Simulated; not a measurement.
**Band-structure calculation, with input and output: HfSiO4 (part 1 of 2)**

HfSiO4 (P2₁, 12 atoms in the cell), computed with DFT, PBE with spin-orbit coupling, plane waves, PAW.

The structure was built on a prototype by a generator; it need not be a known phase. The geometry comes from this level: r2SCAN. Figures and captions count atoms from 1; the log counts them from 0 in places.

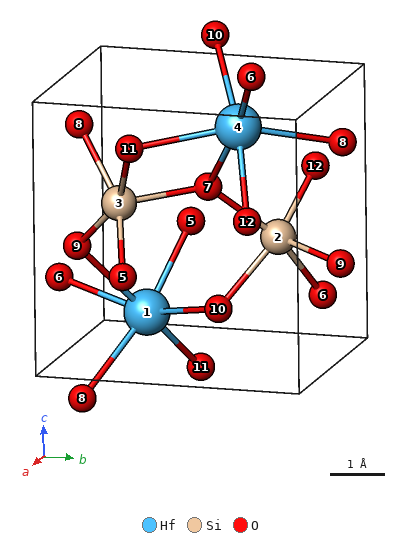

The structure as given in the input (ball-and-stick view of the cell of the calculation, seen slightly off an axis; bonded neighbours outside the cell are drawn too; atoms are numbered from 1 in the order of the input). An atom can appear more than once, as a periodic image.

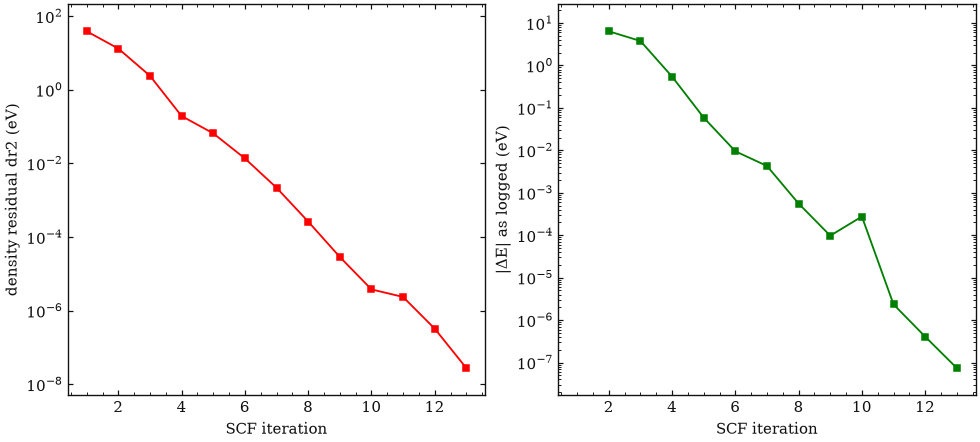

Convergence of the self-consistent field: density residual dr2 and size of the energy change against the SCF iteration. The residual falls at every step.

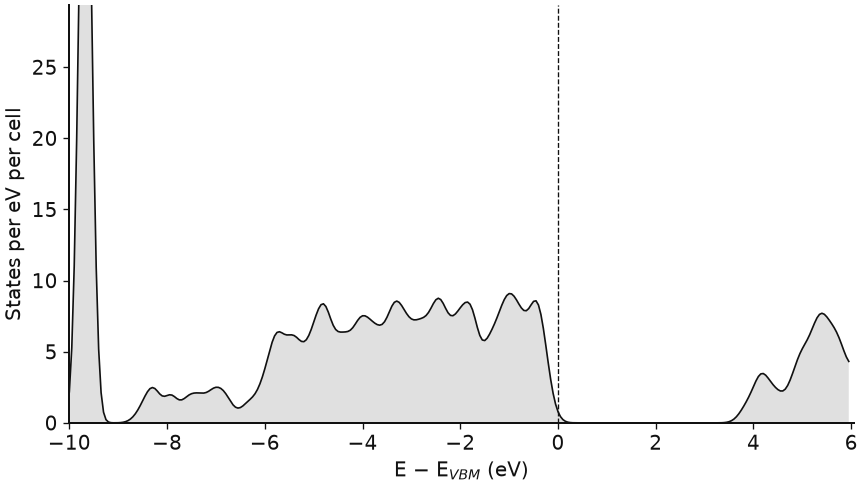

Density of states (the curve is built from the levels of the k mesh with Gaussians 0.3 eV wide, which also blur the band edges), with energies from the valence-band top. There is a gap of 3.60 eV on the k-point mesh. Small ripples come from the finite k-point mesh.

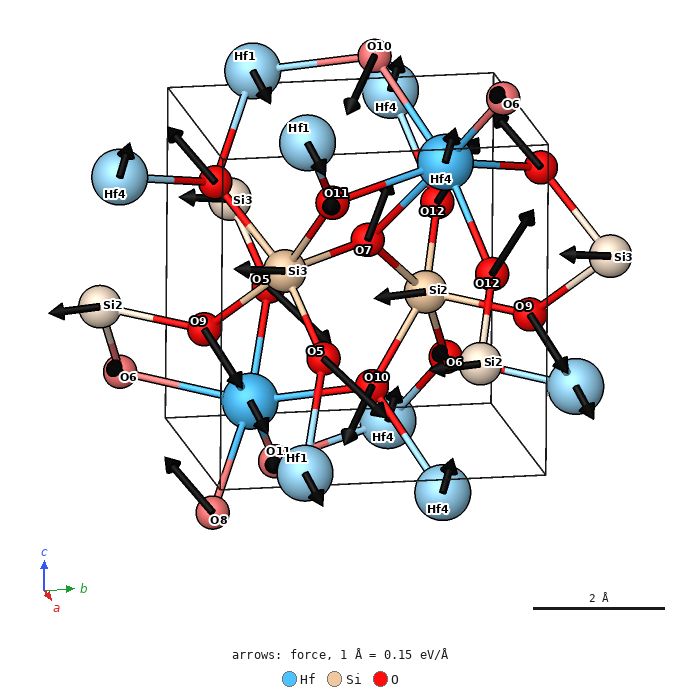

Forces on the atoms as black arrows (ball-and-stick view of the cell of the calculation, seen slightly off an axis; neighbours outside the cell are drawn fainter; atoms are numbered from 1 in the order of the input). The largest act on O5, O12 (0.22 eV/Å); O8, O10 (0.19 eV/Å); O7, O9 (0.17 eV/Å); Si2, Si3 (0.12 eV/Å), among others. The geometry is not a stationary point of this energy.

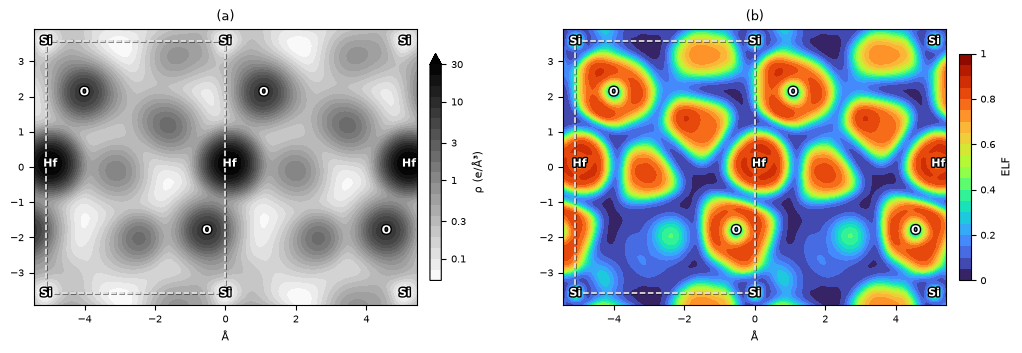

(a) valence pseudo-density; (b) ELF on the (101) plane of the conventional cell. Atoms in the plane: Si, Hf and O. Si–O (1.82 Å): ρ at the midpoint is about 0.83 e/Å³; the ELF peaks at about 0.85 between the atoms, which marks a polar covalent bond. Hf–O (2.24 Å): ρ at the midpoint is about 0.51 e/Å³; the ELF peaks at about 0.85 in the valence shell of O, 0.6 Å from its nucleus, and drops to about 0.15 between the two atoms. Away from the nuclei the density in this plane falls to 0.06 e/Å³ at its lowest. The strong features right at Hf lie inside the PAW spheres (semicore, d or f shells) and say nothing about bonding. In a PAW calculation such maps are meaningful between the atoms, not at the nuclei.

These pictures come from the run below.

### The input
```yaml
crystal:
  lattice:
    - [4.5996333747, 0.0, 0.0991799474]
    - [0.0, 5.0918150055, 0.0]
    - [0.1027289893, 0.0, 5.2936773285]
  atoms:
    - { symbol: Hf, position: [0.2239247737, 0.2219831542, 0.0893877015] }
    - { symbol: Si, position: [0.3033393262, 0.7448363798, 0.4143713555] }
    - { symbol: Si, position: [0.6966606738, 0.2448363798, 0.5856286445] }
    - { symbol: Hf, position: [0.7760752263, 0.7219831542, 0.9106122985] }
    - { symbol: O, position: [-0.0469234229, 0.3223398915, 0.3731099684] }
    - { symbol: O, position: [0.0639219921, 0.8489808366, 0.160609322] }
    - { symbol: O, position: [0.499428881, 0.5322447639, 0.623966238] }
    - { symbol: O, position: [0.5401526416, 1.0556149738, 0.8286867032] }
    - { symbol: O, position: [0.500571119, 1.0322447639, 0.376033762] }
    - { symbol: O, position: [0.4598473584, 0.5556149738, 0.1713132968] }
    - { symbol: O, position: [0.9360780079, 0.3489808366, 0.839390678] }
    - { symbol: O, position: [1.0469234229, 0.8223398915, 0.6268900316] }
kpoints:
  mp_grid: { grid: [6, 6, 6] }
  band_path:
    path:
      - [0.0, 0.0, 0.0]
      - [0.0, -0.5, 0.0]
      - [0.0, -0.5, 0.5]
      - [0.0, 0.0, 0.5]
      - [0.5, 0.0, 0.5]
      - [0.5, -0.5, 0.5]
      - [0.5, -0.5, 0.0]
      - [0.5, 0.0, 0.0]
      - [0.0, 0.296875, 0.0]
      - [0.0, -0.25, 0.0]
    npoints: 1
hamiltonian:
  xc: pbe
scf:
  occupations: { method: fixed }
  n_extra_bands: 14
magnetization:
  noncollinear: true
  spin_orbit: true
output:
  forces: true
  stress: true
  eigenvalues: true
  write_density: true
  write_potential: true
  elf: true
  volumetric_format: npy
```

### Output
```
scf.n_extra_bands = 14 over 108 filled bands (N_el = 108.0): the run solves 122 bands
Engine: dft, x86_64-unknown-linux-gnu
Pseudopotentials: kind: paw_fr
Pseudopotential: Hf, paw_fr, valence charge 26, recommended cutoff 420 eV (normal), Hf.paw#standard-fr
Pseudopotential: Si, paw_fr, valence charge 4, recommended cutoff 420 eV (normal), Si.paw#standard-fr
Pseudopotential: O, paw_fr, valence charge 6, recommended cutoff 420 eV (normal), O.paw#standard-fr
Functional definition: PBE
  parameter kappa = 0.804
  parameter beta = 0.06672455060314922
  exchange = pbe_x(kappa = kappa, mu = beta*pi^2/3)
  correlation = pbe_c(beta = beta)
non-collinear run that drives no moment, with spin-orbit: no starting moment large enough to seed its density (crystal.atoms[].spin), no starting occupations that ask for one, no magnetisation constraint and no magnetic field, so the semilocal B_xc is pinned to zero
Crystal: 12 atoms, lattice volume = 123.929 Å³
Basis set: ecut = 420 eV, 2449 PW (Γ), exchange–correlation on 64×72×72 points (8 copies of the dense FFT grid, shifted against one another)
Bands: 122, of which v1, the nominal top of the filled ones, is band 108 counted from 1 (107 counted from 0)
Symmetry: 2 space group operations + 2 with time reversal
Magnetic group: BNS 4.8 (UNI 15), of the structure as read, at distance tolerance 5.0e-5 Å
k-points: 80 of 216 (time reversal used)
Projection manifold: j_resolved (fully-relativistic pseudo-atomic orbitals)
Non-local potential: Hf, projectors of the file, l = 0: 3, l = 1: 4, l = 2: 4, l = 3: 6
Non-local potential: Si, projectors of the file, l = 0: 2, l = 1: 4, l = 2: 4
Non-local potential: O, projectors of the file, l = 0: 2, l = 1: 4, l = 2: 2
PAW form: soft (Blöchl's): semilocal exchange-correlation on the pseudo side does not see the compensation charge
PAW one-centre angular grid: Hf, 590 points (default); XC on 64 Gauss nodes
PAW one-centre angular grid: Si, 110 points (default); XC on 64 Gauss nodes
PAW one-centre angular grid: O, 110 points (default); XC on 64 Gauss nodes
Initial density: superposition of atomic densities (chi_scale 0.1, normalization cell, long waves kept (reshape's long-wave potential 0.17 eV rms))
Initial wavefunctions: pseudopotential atomic-orbital guess
Functional: x = pbe(κ = 0.804, μ = 0.2195149727645171), c = pbe(β = 0.06672455060314922)
SCF iter   1: F=—  HF=-37316.238347 eV  |F-HF|=—  |Δ(HF+E_count)|=         —  Δρ=1.20e-1  dr2=3.89e1  dr2_m=0.00e0 (ungated)  ethr=3.10e-3  |M|=0.00e0 ∫|m|=0.00e0 μB  |m|>n=0.0e0 m-floor=0.0e0 τ_xc=0.0e0  β_m=0.30  ⟨swp⟩=5.0  Hψ=38907  notcnv=0  defer=754
preconditioner: auto → Resta (q_TF=auto, 2.666 Å⁻¹)  ε∞=5.7  [insulator: Δε(μ)=1.223 eV  Ē_g=15.332 eV  n_scr=30 (ndim 8)  ℏωp=33.4 eV  f_vac=0.000  ε∞_Penn≈5.7]
spin=Noncollinear: Resta preconditioning applied to the charge; magnetization (m_x, m_y, m_z) channels mix plain (no charge-response kernel on spin).
SCF iter   2: F=—  HF=-37309.842041 eV  |F-HF|=—  |Δ(HF+E_count)|=    6.40e0  Δρ=7.56e-2  dr2=1.32e1  dr2_m=0.00e0 (ungated)  ethr=3.10e-3  |M|=0.00e0 ∫|m|=0.00e0 μB  |m|>n=0.0e0 m-floor=0.0e0 τ_xc=0.0e0  β_m=0.47  ⟨swp⟩=3.0  Hψ=21120  notcnv=0  defer=745
SCF iter   3: F=—  HF=-37306.061384 eV  |F-HF|=—  |Δ(HF+E_count)|=    3.78e0  Δρ=3.59e-2  dr2=2.40e0  dr2_m=0.00e0 (ungated)  ethr=3.10e-3  |M|=0.00e0 ∫|m|=0.00e0 μB  |m|>n=0.0e0 m-floor=0.0e0 τ_xc=0.0e0  β_m=0.47  ⟨swp⟩=3.6  Hψ=18702  notcnv=0  defer=779
SCF iter   4: F=—  HF=-37305.513916 eV  |F-HF|=—  |Δ(HF+E_count)|=   5.47e-1  Δρ=1.47e-2  dr2=1.94e-1  dr2_m=0.00e0 (ungated)  ethr=2.23e-3  |M|=0.00e0 ∫|m|=0.00e0 μB  |m|>n=0.0e0 m-floor=0.0e0 τ_xc=0.0e0  β_m=0.73  ⟨swp⟩=2.9  Hψ=20851  notcnv=0  defer=780
SCF iter   5: F=—  HF=-37305.572971 eV  |F-HF|=—  |Δ(HF+E_count)|=   5.91e-2  Δρ=7.57e-3  dr2=6.57e-2  dr2_m=0.00e0 (ungated)  ethr=1.79e-4  |M|=0.00e0 ∫|m|=0.00e0 μB  |m|>n=0.0e0 m-floor=0.0e0 τ_xc=0.0e0  β_m=0.74  ⟨swp⟩=3.1  Hψ=18402  notcnv=0  defer=800
SCF iter   6: F=—  HF=-37305.563446 eV  |F-HF|=—  |Δ(HF+E_count)|=   9.52e-3  Δρ=2.79e-3  dr2=1.37e-2  dr2_m=0.00e0 (ungated)  ethr=6.08e-5  |M|=0.00e0 ∫|m|=0.00e0 μB  |m|>n=0.0e0 m-floor=0.0e0 τ_xc=0.0e0  β_m=0.67  ⟨swp⟩=2.0  Hψ=16916  notcnv=0  defer=800
SCF iter   7: F=—  HF=-37305.559153 eV  |F-HF|=—  |Δ(HF+E_count)|=   4.29e-3  Δρ=1.15e-3  dr2=2.19e-3  dr2_m=0.00e0 (ungated)  ethr=1.27e-5  |M|=0.00e0 ∫|m|=0.00e0 μB  |m|>n=0.0e0 m-floor=0.0e0 τ_xc=0.0e0  β_m=0.84  ⟨swp⟩=3.0  Hψ=18442  notcnv=0  defer=800
SCF iter   8: F=—  HF=-37305.558594 eV  |F-HF|=—  |Δ(HF+E_count)|=   5.58e-4  Δρ=5.29e-4  dr2=2.64e-4  dr2_m=0.00e0 (ungated)  ethr=2.03e-6  |M|=0.00e0 ∫|m|=0.00e0 μB  |m|>n=0.0e0 m-floor=0.0e0 τ_xc=0.0e0  β_m=0.73  ⟨swp⟩=2.1  Hψ=18142  notcnv=0  defer=800
SCF iter   9: F=—  HF=-37305.558692 eV  |F-HF|=—  |Δ(HF+E_count)|=   9.77e-5  Δρ=1.48e-4  dr2=2.89e-5  dr2_m=0.00e0 (ungated)  ethr=2.45e-7  |M|=0.00e0 ∫|m|=0.00e0 μB  |m|>n=0.0e0 m-floor=0.0e0 τ_xc=0.0e0  β_m=0.82  ⟨swp⟩=2.0  Hψ=18075  notcnv=0  defer=800
SCF iter  10: F=—  HF=-37305.558968 eV  |F-HF|=—  |Δ(HF+E_count)|=   2.76e-4  Δρ=5.65e-5  dr2=3.79e-6  dr2_m=0.00e0 (ungated)  ethr=2.68e-8  |M|=0.00e0 ∫|m|=0.00e0 μB  |m|>n=0.0e0 m-floor=0.0e0 τ_xc=0.0e0  β_m=0.91  ⟨swp⟩=2.0  Hψ=18296  notcnv=0  defer=708
SCF iter  11: F=—  HF=-37305.558971 eV  |F-HF|=—  |Δ(HF+E_count)|=   2.35e-6  Δρ=4.88e-5  dr2=2.36e-6  dr2_m=0.00e0 (ungated)  ethr=3.51e-9  |M|=0.00e0 ∫|m|=0.00e0 μB  |m|>n=0.0e0 m-floor=0.0e0 τ_xc=0.0e0  β_m=0.74  ⟨swp⟩=2.0  Hψ=16437  notcnv=0  defer=708
SCF iter  12: F=—  HF=-37305.558970 eV  |F-HF|=—  |Δ(HF+E_count)|=   4.08e-7  Δρ=1.82e-5  dr2=3.25e-7  dr2_m=0.00e0 (ungated)  ethr=2.18e-9  |M|=0.00e0 ∫|m|=0.00e0 μB  |m|>n=0.0e0 m-floor=0.0e0 τ_xc=0.0e0  β_m=0.73  ⟨swp⟩=2.0  Hψ=16327  notcnv=0  defer=708
SCF iter  13: F=-37305.558970 eV  HF=-37305.558970 eV  |F-HF|=9.14e-9  |Δ(HF+E_count)|=   7.42e-8  Δρ=5.13e-6  dr2=2.76e-8  dr2_m=0.00e0 (ungated)  ethr=9.26e-11  |M|=0.00e0 ∫|m|=0.00e0 μB  |m|>n=0.0e0 m-floor=0.0e0 τ_xc=0.0e0  ⟨swp⟩=18.0  Hψ=99323  notcnv=0
SCF 1 converged in 13 iterations: F = -37305.558970 eV  dr2 = 2.76e-8
  greatest PAW one-centre occupation: 0.999 electrons in one spin orbital (limit 2), on the Hf atom at site 3 (counted from 0), in its partial waves of l = 0
NSCF: frozen V_eff on 10 k-points
SCF converged after 13 iterations
Magnetization: |M| = 0.0000 μB,  M = (+0.0000, +0.0000, +0.0000) μB
Absolute magnetization: 0.0000 μB (∫|m|)
  site 0: m = (+0.0000, +0.0000, +0.0000) μB, |m| = 0.0000 μB  (R = 0.82 Å)
  site 1: m = (+0.0000, +0.0000, +0.0000) μB, |m| = 0.0000 μB  (R = 0.68 Å)
  site 2: m = (+0.0000, +0.0000, +0.0000) μB, |m| = 0.0000 μB  (R = 0.68 Å)
  site 3: m = (+0.0000, +0.0000, +0.0000) μB, |m| = 0.0000 μB  (R = 0.82 Å)
  site 4: m = (+0.0000, +0.0000, +0.0000) μB, |m| = 0.0000 μB  (R = 0.68 Å)
  site 5: m = (+0.0000, +0.0000, +0.0000) μB, |m| = 0.0000 μB  (R = 0.76 Å)
  site 6: m = (+0.0000, +0.0000, +0.0000) μB, |m| = 0.0000 μB  (R = 0.71 Å)
  site 7: m = (+0.0000, +0.0000, +0.0000) μB, |m| = 0.0000 μB  (R = 0.72 Å)
  site 8: m = (+0.0000, +0.0000, +0.0000) μB, |m| = 0.0000 μB  (R = 0.71 Å)
  site 9: m = (+0.0000, +0.0000, +0.0000) μB, |m| = 0.0000 μB  (R = 0.72 Å)
  site 10: m = (+0.0000, +0.0000, +0.0000) μB, |m| = 0.0000 μB  (R = 0.76 Å)
  site 11: m = (+0.0000, +0.0000, +0.0000) μB, |m| = 0.0000 μB  (R = 0.68 Å)
Free energy (F): -37305.558970 eV
Harris-Foulkes:  -37305.558970 eV  (|F-HF|=9.14e-9)
Internal energy: -37305.558970 eV  (E = F + TS)
E sigma→0 (E₀):  -37305.558970 eV
Fermi energy:    11.454636 eV
--- Per-component energies (eV) ---
  E_band       = -104.552317
  E_kinetic    = 2354.817562
  E_local      = -15360.051172  (includes V_loc(G=0)·N_el)
  E_nonlocal   = -2058.569269
  E_hartree    = 6896.710685
  E_xc         = -1305.356259
  E_vxc        = -1386.668610  (∫ρ·V_xc dr)
  E_paw        = -16186.525096  (= ΣΔE_a)
  E_vpaw       = 2552.471453  (= ΣTr[D̂ρ^β])
  E_aug_tail   = 0.020178  (compensation charges beyond the density's cutoff)
  E_ewald      = -11646.605599
  E_smearing   = -0.000000  (= −TS)
  E_closure    = -0.000000  (closes the sum)
  Σ components = -37305.558970   (vs F -37305.558970, Δ=0.00e0)
--- Forces (eV/Å), atoms counted from 1 ---
  atom   1  Hf     0.05269311     0.03355409    -0.06864295
  atom   2  Si    -0.00337702    -0.12218186    -0.01140404
  atom   3  Si     0.00337702    -0.12218186     0.01140404
  atom   4  Hf    -0.05269311     0.03355409     0.06864295
  atom   5  O      0.14210701     0.12402569    -0.11154796
  atom   6  O     -0.06429175    -0.01849944     0.00195312
  atom   7  O     -0.09751134     0.07272974     0.12052890
  atom   8  O     -0.13148334    -0.08964338     0.10301896
  atom   9  O      0.09751134     0.07272974    -0.12052890
  atom  10  O      0.13148334    -0.08964338    -0.10301896
  atom  11  O      0.06429175    -0.01849944    -0.00195312
  atom  12  O     -0.14210701     0.12402569     0.11154796
  max |Σ_I F_I| component: 3.03e-5 eV/Å
--- Stress (GPa, compression-positive) ---
        6.332788       0.000000      -0.526098
        0.000000       6.111373      -0.000000
       -0.526100      -0.000000       6.740033
  P = ⅓ Tr σ = 6.3947 GPa (63.947 kbar)
--- Band table (eV; the first three rows and the last of 80) ---
```

Time and hardware: the run behind this (12 atoms in its input) took 26 s (wall time) on one NVIDIA H100 GPU, with 2 threads of AMD EPYC 7R13 (Zen 3). The host was shared with other jobs. The program was a development build.
